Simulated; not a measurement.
# TaSe2: properties of a relaxed candidate

Aim: for this structure of TaSe2, see whether it has a gap, which orbitals make up the states near it and how charge is shared, tighten the relaxation, test it by its phonons and see how the gap depends on the level of theory.

Computed with an electronic-structure code (DFT PBE, scalar-relativistic, plane waves, PAW, unless a step names another level, unless a step's input says otherwise).

**1. Starting point**

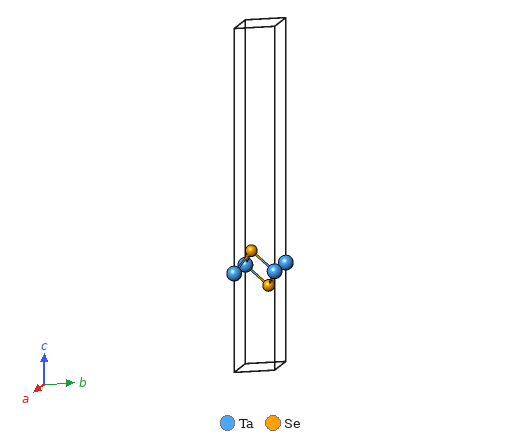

The starting structure, seen slightly off an axis (tantalum blue, selenium orange). Atoms on the faces are drawn again on the opposite ones.

Structure file:

```xyz
3
Lattice="3.5021 0.0000 0.0000 -1.7511 3.0329 0.0000 0.0000 0.0000 29.5622" Properties=species:S:1:pos:R:3 pbc="T T F"
Ta    0.0000    0.0000    8.5000
Se    1.7511    1.0110   10.1512
Se    0.0000    2.0219    6.8488
```

The cell was relaxed beforehand at this level, from a generated guess; it needn't be the stable form of this composition. At a tolerance of 0.05 Å it has layer group p-3m1 (No. 72); it has 3.54 Å²/atom, an uncorrected energy of -0.79 eV/atom over the elements.

It is a sheet, periodic along a and b, with vacuum along c; volumes and pressures of the box carry no meaning, and space groups named for it are those of the box.

**2. Electronic structure at the relaxed geometry**

input.yaml reads:

```yaml
crystal:
  lattice:
    - [3.5021120237, 0.0, 0.0]
    - [-1.7510560119, 3.0329179794, 0.0]
    - [0.0, 0.0, 29.562191]
  atoms:
    - { symbol: Ta, position: [0.0, 0.0, 0.2875293333] }
    - { symbol: Se, position: [0.6666666667, 0.3333333333, 0.3433858333] }
    - { symbol: Se, position: [0.3333333333, 0.6666666667, 0.2316728333] }
  periodic: [true, true, false]
basis:
  ecutwfc: 420
kpoints:
  mp_grid: { grid: [18, 18, 1] }
  band_path:
    path:
      - [0.0, 0.0, 0.0]
      - [0.5, 0.0, 0.0]
      - [0.33333333, 0.33333333, 0.0]
      - [0.0, 0.0, 0.0]
    npoints: 14
hamiltonian:
  xc: pbe
scf:
  occupations: { method: gaussian, width: 0.1 }
  n_extra_bands: 7
output:
  forces: true
  stress: true
  eigenvalues: true
  populations: true
  dos: { projected: true, de: 0.02, nscf_kmesh: { grid: [22, 22, 1] } }
  bader: true
  write_density: true
  write_potential: true
  elf: true
  volumetric_format: npy
```

The run is started by

```sh
> dft run input.yaml --threads 1 --pin off --max-ram 3072MiB --backend cpu --events-out ev --progress --plain --runs-dir out
```

Output:

```text
Warning: RAYON_NUM_THREADS=1 ignored (pool sized by the plan → 1); use --threads N
scf.n_extra_bands = 7 over 23 filled bands (N_el = 45.0): the run solves 30 bands
Engine: dft, x86_64-unknown-linux-gnu
Pseudopotentials: kind: paw
Pseudopotential: Ta, paw, valence charge 13, recommended cutoff 420 eV (normal), Ta.paw
Pseudopotential: Se, paw, valence charge 16, recommended cutoff 420 eV (normal), Se.paw
Functional definition: PBE
  parameter kappa = 0.804
  parameter beta = 0.06672455060314922
  exchange = pbe_x(kappa = kappa, mu = beta*pi^2/3)
  correlation = pbe_c(beta = beta)
Crystal: 3 atoms, lattice volume = 313.998 Å³
Basis set: ecut = 420 eV, 6141 PW (Γ), exchange–correlation on 48×48×400 points (8 copies of the dense FFT grid, shifted against one another)
Bands: 30, of which v1, the nominal top of the filled ones, is band 23 counted from 1 (22 counted from 0)
Symmetry: 12 space group operations
Space group: P-3m1 (ITA 164), of the structure as read, at distance tolerance 6.8e-5 Å
k-points: 37 of 324
Non-local potential: Ta, projectors of the file, l = 0: 3, l = 1: 2, l = 2: 2, l = 3: 1
Non-local potential: Se, projectors of the file, l = 0: 2, l = 1: 2, l = 2: 3, l = 3: 1
PAW form: soft (Blöchl's): semilocal exchange-correlation on the pseudo side does not see the compensation charge
PAW one-centre angular grid: Ta, 590 points (default); XC on 64 Gauss nodes
PAW one-centre angular grid: Se, 590 points (default); XC on 64 Gauss nodes
Initial density: superposition of atomic densities (neutral atoms: chi_scale 0, normalization atom), corrected by the library's trained network
Initial wavefunctions: pseudopotential atomic-orbital guess
Functional: x = pbe(κ = 0.804, μ = 0.2195149727645171), c = pbe(β = 0.06672455060314922)
SCF iter   1: F=—  HF=-20872.794589 eV  |F-HF|=—  |Δ(HF+E_count)|=         —  Δρ=9.01e-4  dr2=3.03e-3  ethr=1.77e-3  ⟨swp⟩=13.0  Hψ=7338  notcnv=0
preconditioner: auto → LDOS  [metal: Δε(μ)=0.057 eV  Ē_g=9.496 eV  σ=0.100 eV  W_gap=0.31  n_scr=18 (ndim 8)  ℏωp=8.6 eV  f_vac=0.763  D(μ)=1.52/eV (n_scr^D=8)  β→1.0]
SCF iter   2: F=—  HF=-20872.794857 eV  |F-HF|=—  |Δ(HF+E_count)|=   2.67e-4  Δρ=3.76e-4  dr2=1.18e-3  ethr=6.74e-6  ⟨swp⟩=4.1  Hψ=2900  notcnv=0  defer=75
SCF iter   3: F=—  HF=-20872.794764 eV  |F-HF|=—  |Δ(HF+E_count)|=   9.21e-5  Δρ=1.52e-4  dr2=2.52e-4  ethr=2.63e-6  ⟨swp⟩=3.1  Hψ=1687  notcnv=0  defer=75
SCF iter   4: F=—  HF=-20872.794744 eV  |F-HF|=—  |Δ(HF+E_count)|=   1.99e-5  Δρ=5.31e-5  dr2=2.01e-5  ethr=5.60e-7  ⟨swp⟩=2.6  Hψ=1467  notcnv=0  defer=75
SCF iter   5: F=—  HF=-20872.794734 eV  |F-HF|=—  |Δ(HF+E_count)|=   1.02e-5  Δρ=1.74e-5  dr2=3.49e-6  ethr=4.46e-8  ⟨swp⟩=2.5  Hψ=1533  notcnv=0  defer=75
SCF iter   6: F=-20872.794734 eV  HF=-20872.794734 eV  |F-HF|=1.15e-8  |Δ(HF+E_count)|=   5.61e-7  Δρ=3.16e-6  dr2=9.81e-8  ethr=2.22e-10  ⟨swp⟩=25.9  Hψ=12766  notcnv=0
SCF 1 converged in 6 iterations: F = -20872.794734 eV  dr2 = 9.81e-8
NSCF: frozen V_eff on 43 k-points
NSCF: frozen V_eff on 52 k-points
WARN: The output density's exchange-correlation potential varies sharply where the density is thin. Do not read a vacuum level from v_tot or v_xc, or from such a field of the output density. On a cell that repeats whose density bears no net charge and no dipole along the vacuum's axis use v_es (v_loc + v_h of the components); under efield.dipole_correction with no amplitude use v_es + v_field, which holds any external_charges[].barrier, or the levels of the report's work_function block, which leave it out; under a non-zero efield.amplitude the vacuum is tilted and has no level; on a cell that repeats and bears such a dipole with no correction it is tilted too, and efield.dipole_correction with no amplitude gives each side of its ramp a level where efield: is served; in a cell that repeats whose density bears a net charge (total_charge, or a fill off its count) it is curved and has none; of a slab under crystal.periodic whose density bears no net charge use v_es, which has a level on each side, short of where the two are joined; of another it falls or rises all the way out and has none; of a slab beside external_charges read slab_vacuum_level instead, which it has where they leave it neutral. The grid or the basis barely resolves most such structure, and the values can differ between equally converged runs; as a rule a tighter scf.convergence.dr2_threshold does not remove it. Where the density itself ripples (under the LDA too) a higher basis.ecutwfc lessens it. The files hold the spikes' plane waves up to the density's cutoff. Files: v_tot_of_output_density and the like, and their columns of v_z.tsv (output.write_potential); v_xc_of_output_density and the like, and their columns of v_comp_z.tsv (output.write_potential_components). Measured: with its Gaussian average of σ = 0.25 Å subtracted twice, the exchange-correlation potential is over 0.1 eV at 2 of the grid points where the equally averaged density (valence and model cores) is under 1e-3 e/Å³, and 0.152 eV at the most among them, at an averaged density of 7.0e-10 e/Å³. The input density's (outcome.potential() and, of a run that writes arrays, v_tot and v_xc) is over 0.1 eV, so measured, at 132 points of its own thin density, 0.123 eV at the most. See output.write_potential in the manual, Limitations
SCF converged after 6 iterations
Free energy (F): -20872.794734 eV
Harris-Foulkes:  -20872.794734 eV  (|F-HF|=1.15e-8)
Internal energy: -20872.787158 eV  (E = F + TS)
E sigma→0 (E₀):  -20872.790946 eV
Entropy (-TS):   -0.007576 eV (-2.525 meV/atom)
Fermi energy:    -4.664753 eV
--- Per-component energies (eV) ---
  E_band       = -1611.897689
  E_kinetic    = 602.004354
  E_local      = -103602.001516  (includes V_loc(G=0)·N_el)
  E_nonlocal   = -1177.497335
  E_hartree    = 51320.357018
  E_xc         = -426.888483
  E_vxc        = -400.375823  (∫ρ·V_xc dr)
  E_paw        = -12218.924367  (= ΣΔE_a)
  E_vpaw       = 325.227321  (= ΣTr[D̂ρ^β])
  E_aug_tail   = -0.001022  (compensation charges beyond the density's cutoff)
  E_ewald      = 44630.164195
  E_smearing   = -0.007576  (= −TS)
  E_closure    = 0.000000  (closes the sum)
  Σ components = -20872.794734   (vs F -20872.794734, Δ=0.00e0)
--- Forces (eV/Å), atoms counted from 1 ---
  atom   1  Ta     0.00000000    -0.00000000     0.00000000
  atom   2  Se    -0.00000000    -0.00000000     0.00018732
  atom   3  Se     0.00000000     0.00000000    -0.00018732
  max |Σ_I F_I| component: 2.31e-18 eV/Å
--- 2D stress c σ (N/m, compression-positive) ---
       -0.001433      -0.000000       0.000000
       -0.000000      -0.001433      -0.000000
        0.000000       0.000000       0.000000
  P = ½ c Tr σ = -0.0014 N/m
--- Band table (eV; the first three rows and the last of 37) ---
  k-point 0: bands = ["-73.5087", "-52.4600", "-52.4600", "-52.4596", "-52.4596", "-52.4488", "-52.4488", "-52.4486", "-52.4486", "-52.4419", "-52.4417", "-39.9609", "-39.9609", "-39.9324", "-19.2073", "-18.1104", "-10.6012", "-7.7801", "-7.7801", "-7.0846", "-4.8077", "-4.8077", "-4.4976", "-4.4960", "-4.4960", "-0.8975 (-0.8980°)", "-0.7588 (-0.7588°)", "-0.7588 (-0.7588°)", "-0.3585", "0.3648"]
  k-point 1: bands = ["-73.5085", "-52.4600", "-52.4599", "-52.4596", "-52.4595", "-52.4488", "-52.4488", "-52.4486", "-52.4486", "-52.4419", "-52.4416", "-39.9663", "-39.9622", "-39.9312", "-19.1680", "-18.0991", "-10.5494", "-7.9950", "-7.7607", "-6.9085", "-5.3750", "-5.1305", "-4.5253", "-4.1738", "-4.1448", "-1.0228 (-1.0228°)", "-0.7835 (-0.7835°)", "-0.7552 (-0.7560°)", "-0.2811", "0.4508"]
  k-point 2: bands = ["-73.5079", "-52.4599", "-52.4598", "-52.4597", "-52.4594", "-52.4489", "-52.4488", "-52.4486", "-52.4485", "-52.4418", "-52.4416", "-39.9817", "-39.9657", "-39.9280", "-19.0528", "-18.0659", "-10.3978", "-8.3714", "-7.7105", "-6.6689", "-6.2093", "-5.5349", "-4.6165", "-3.8322", "-3.7735", "-1.4503 (-1.4503°)", "-0.8323 (-0.8323°)", "-0.4354 (-0.4371°)", "-0.0945", "0.6906"]
  k-point 36: bands = ["-73.5014", "-52.4595", "-52.4587", "-52.4587", "-52.4584", "-52.4491", "-52.4491", "-52.4488", "-52.4487", "-52.4407", "-52.4407", "-40.0826", "-40.0826", "-39.8904", "-17.4865", "-17.4865", "-9.8141", "-9.4771", "-9.4771", "-7.9896", "-7.9896", "-7.9650", "-3.3580", "-3.2067", "-3.2067", "-0.7309", "-0.7309", "0.9231", "2.8406", "2.8406"]
  ° read free of the cell's end (the report's vacuum.weakly_bound_levels)
--- Löwdin populations: 3 sites ---
  site symbol       q [e]
     0     Ta     12.4560
     1     Se     16.1824
     2     Se     16.1824
  spilling = 0.003982 (of n_electrons = 45.000000)
--- Bader charges: 3 sites ---
  site symbol  charge [e]  shift [e]
     0     Ta      1.6001     0.0049
     1     Se     -0.8001     0.0025
     2     Se     -0.8000     0.0025
  estimated error of the sums over rays = 9.1e-4 e
```

Run time: 70 s. Hardware: 1 thread of AMD EPYC 7R43 (Zen 3), shared host; peak memory 0.75 GiB.

By site:

| atom | Löwdin electrons | Bader charge (e) | Bader volume (Å³) |
| --- | --- | --- | --- |
| Ta1 | 12.46 | +1.60 | 14.2 |
| Se2 | 16.18 | -0.80 | 30.1 |
| Se3 | 16.18 | -0.80 | 30.1 |

The Löwdin counts miss 0.18 of the 45 electrons, which the atomic orbitals do not span, so they are no charges.

bands.tsv at the labelled points (eV, zero at the Fermi level; the bands nearest the Fermi level):

```
point  band 19  band 20  band 21  band 22  band 23  band 24  band 25  band 26
    Γ    -3.12    -2.42    -0.14    -0.14     0.17     0.17     0.17     3.77
    M    -3.96    -3.28    -2.62    -1.52    -1.06     2.12     2.62     4.03
    K    -4.81    -3.33    -3.33    -3.30     1.31     1.46     1.46     3.93
    Γ    -3.12    -2.42    -0.14    -0.14     0.17     0.17     0.17     3.77
```

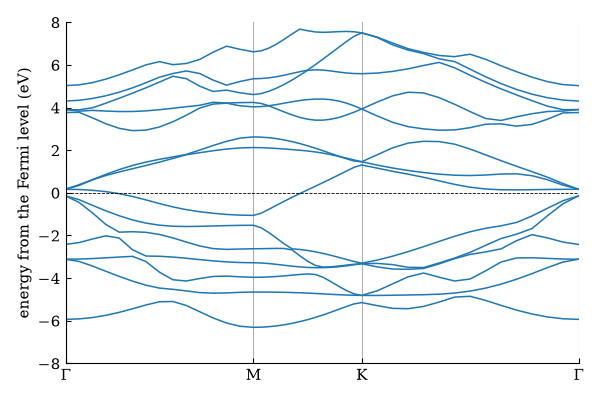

Bands along the path. Deeper bands lie below the window drawn.

Counts of states by energy window (eV from the Fermi level), total and by projection:

```
from  to  total  Ta 5d  Se 4p
  -6  -5   1.62   0.34   0.95
  -5  -4   2.47   0.57   1.76
  -4  -3   3.62   1.16   2.28
  -3  -2   2.64   0.47   2.04
  -2  -1   1.26   0.23   0.99
  -1   0   1.11   0.70   0.37
   0   1   1.53   1.01   0.47
   1   2   2.09   1.49   0.52
   2   3   1.53   1.24   0.17
   3   4   2.49   1.23   0.88
   4   5   2.23   0.60   0.49
```

The solved bands begin to run out at 5.0 eV, so nothing above is shown.

Below -6 eV lie 32 or so more states.

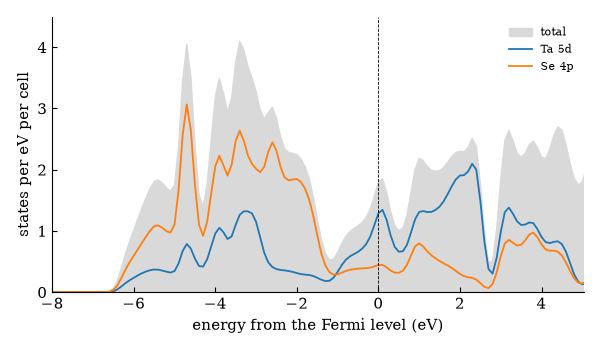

Total and projected density of states, smoothed over about 0.40 eV.

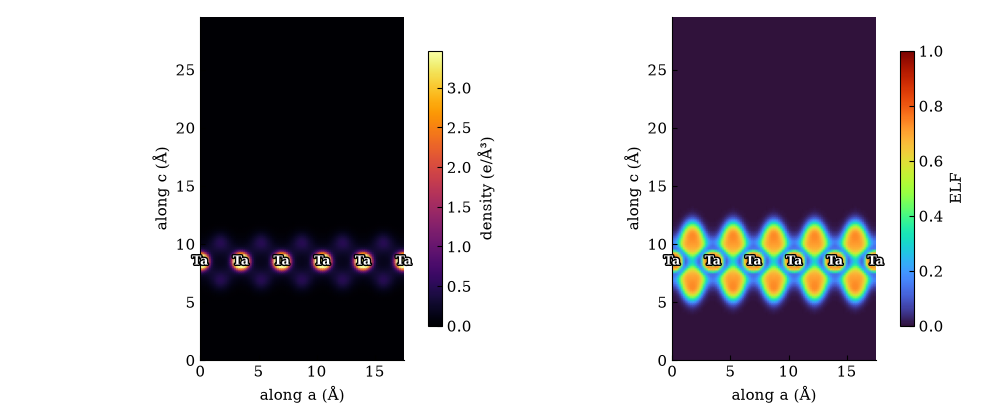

Density (left) and ELF (right) in a lattice plane of the grid's cell (edges 3.50 and 29.56 Å, at 0.000 of the third edge), which holds Ta. Only atoms in the plane are labelled; the density scale stops at 3.46 e/Å³. Both are smooth fields of the valence electrons: close to the nuclei they are not physical.

The highest ELF values outside the cores: 0.88 beside Se, off the lines to its neighbours, 0.9 Å from Se.

**3. Variant: mp_grid.shift [0.5, 0.5, 0.0]**

input.yaml reads:

```yaml
crystal:
  lattice:
    - [3.5021120237, 0.0, 0.0]
    - [-1.7510560119, 3.0329179794, 0.0]
    - [0.0, 0.0, 29.562191]
  atoms:
    - { symbol: Ta, position: [0.0, 0.0, 0.2875293333] }
    - { symbol: Se, position: [0.6666666667, 0.3333333333, 0.3433858333] }
    - { symbol: Se, position: [0.3333333333, 0.6666666667, 0.2316728333] }
  periodic: [true, true, false]
basis:
  ecutwfc: 420
kpoints:
  mp_grid: { grid: [18, 18, 1], shift: [0.5, 0.5, 0.0] }
hamiltonian:
  xc: pbe
scf:
  occupations: { method: gaussian, width: 0.1 }
output:
  forces: true
  eigenvalues: true
  stress: true
```

The run is started by

```sh
> dft run input.yaml --threads 1 --pin off --max-ram 3072MiB --backend cpu --events-out ev --progress --plain --runs-dir out
```

Output (excerpt; [...] marks lines left out):

```text
Warning: crystal.symmetry: narrowed to the stabiliser of the k-point mesh — unitary ops 12 → 4; excluded 8 operations that carry a point of the 18×18×1 mesh (shift [0.5, 0.5, 0]) off the mesh (the run samples exactly the mesh kpoints.mp_grid names, as under crystal.symmetry.detect: false, [...]
Warning: RAYON_NUM_THREADS=1 ignored (pool sized by the plan → 1); use --threads N
[...]
[... 3 set-up lines as earlier in the session ...]
[...]
SCF converged after 6 iterations
Free energy (F): -20872.793564 eV
[...]
E sigma→0 (E₀):  -20872.788754 eV
Entropy (-TS):   -0.009621 eV (-3.207 meV/atom)
Fermi energy:    -4.657850 eV
[...]
--- Forces (eV/Å), atoms counted from 1 ---
  atom   1  Ta     0.00000000     0.00000000     0.00000000
  atom   2  Se     0.00162467    -0.00093801     0.00426011
  atom   3  Se    -0.00162467     0.00093801    -0.00426011
[...]
--- 2D stress c σ (N/m, compression-positive) ---
       -0.024822       0.010525       0.000000
        0.010525      -0.012668       0.000000
        0.000000       0.000000       0.000000
  P = ½ c Tr σ = -0.0187 N/m
--- Band table (eV; the first three rows and the last of 90) ---
[...]
```

Wall time 30 s (1 thread of AMD EPYC 7R43 (Zen 3), shared host); peak memory 0.87 GiB.

| run | ending | energy change | gap (eV) | force (eV/Å) | cycles | time |
| --- | --- | --- | --- | --- | --- | --- |
| step 2 | converged | 0 | 0.00 | 0.00 | 6 | 70 s |
| variant | converged | +0.4 meV/atom | 0.00 | 0.00 | 6 | 30 s |

Changing the k-point mesh leaves the energy as it was (+0.4 meV/atom).

**4. A stricter relaxation, on the response runs' mesh and smearing**

input.yaml reads:

```yaml
crystal:
  lattice:
    - [3.5021120237, 0.0, 0.0]
    - [-1.7510560119, 3.0329179794, 0.0]
    - [0.0, 0.0, 29.562191]
  atoms:
    - { symbol: Ta, position: [0.0, 0.0, 0.2875293333] }
    - { symbol: Se, position: [0.6666666667, 0.3333333333, 0.3433858333] }
    - { symbol: Se, position: [0.3333333333, 0.6666666667, 0.2316728333] }
  periodic: [true, true, false]
basis:
  ecutwfc: 420
kpoints:
  mp_grid: { grid: [18, 18, 1] }
hamiltonian:
  xc: pbe
scf:
  occupations: { method: fermi_dirac, width: 0.15 }
output:
  forces: true
  stress: true
  eigenvalues: true
  write_density: true
  write_potential: true
  elf: true
  volumetric_format: npy
relax:
  adjacent_minimum: "off"
  f_tol: 0.001
  max_steps: 60
  cell: { stress_2d_tol: 0.005 }
```

The run is started by

```sh
> dft run input.yaml --threads 1 --pin off --max-ram 3072MiB --backend cpu --events-out ev --progress --plain --runs-dir out
```

Output (excerpt; [...] marks lines left out):

```text
Warning: RAYON_NUM_THREADS=1 ignored (pool sized by the plan → 1); use --threads N
band count auto-derived: 28 (N_el = 45.0; filled up to band 23; 27 by the electrons, moments and atoms)
[...]
[... 4 set-up lines as earlier in the session ...]
[...]
Crystal: 3 atoms, lattice volume = 313.998 Å³
[...]
  cell:  # Å, volume = 313.9251 Å³
    - [3.5017035101095497, 2.8864090482592427e-11, -5.787135012430577e-132]
    - [-1.750851755079772, 3.0325641962615766, 6.950183857726579e-132]
    - [-4.885063339616033e-131, 3.95402936083176e-131, 29.562191]
  atoms:
    - { symbol: Ta, position: [-3.1497158965355477e-35, -1.4111309141371264e-35, 0.2875293333] }
    - { symbol: Se, position: [0.6666666666666666, 0.3333333333333333, 0.34344045302045706] }
    - { symbol: Se, position: [0.33333333333333326, 0.6666666666666664, 0.231618213579543] }
```

It took 70 s on 1 thread of AMD EPYC 7R43 (Zen 3), shared host; peak memory 0.71 GiB.

The steps of the relaxation:

| step | energy from step 1 (eV/cell) | largest force component (eV/Å) | area (Å²) |
| --- | --- | --- | --- |
| 1 | 0.0000 | 0.0189 | 10.622 |
| 2 | 0.0001 | 0.0333 | 10.616 |
| 3 | 0.0000 | 0.0001 | 10.619 |
| 4 | 0.0000 | 0.0001 | 10.619 |

Step 1 is the start. The plane-wave basis is chosen anew at step 4, where the geometry repeats and the energy can jump. Not accepted: step 2.

|  | before | after |
| --- | --- | --- |
| a (Å) | 3.502 | 3.502 |
| b (Å) | 3.502 | 3.502 |
| γ (°) | 120.0 | 120.0 |
| area (Å²/atom) | 3.54 | 3.54 |
| thickness between outermost nuclei (Å) | 3.30 | 3.31 |
| shortest distance (Å) | 2.611 | 2.611 |
| layer group | p-3m1 (No. 72) | p-3m1 (No. 72) |

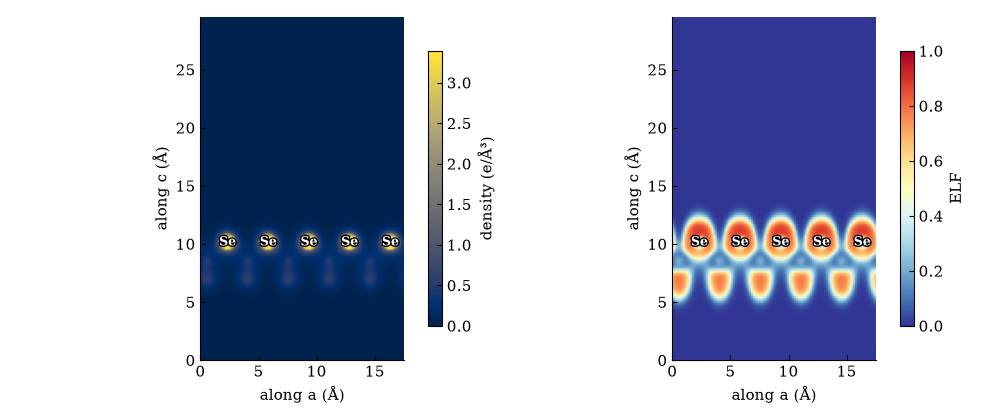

Density (left) and ELF (right) in a lattice plane of the grid's cell (edges 3.50 and 29.56 Å, at 0.333 of the third edge), which holds Se. Only atoms in the plane are labelled; the density scale stops at 3.39 e/Å³. Both are smooth fields of the valence electrons: close to the nuclei they are not physical.

Maxima of ELF outside the ion cores: 0.88 beside Se, off the lines to its neighbours, 0.9 Å from Se.

[end of part 1 of 3]
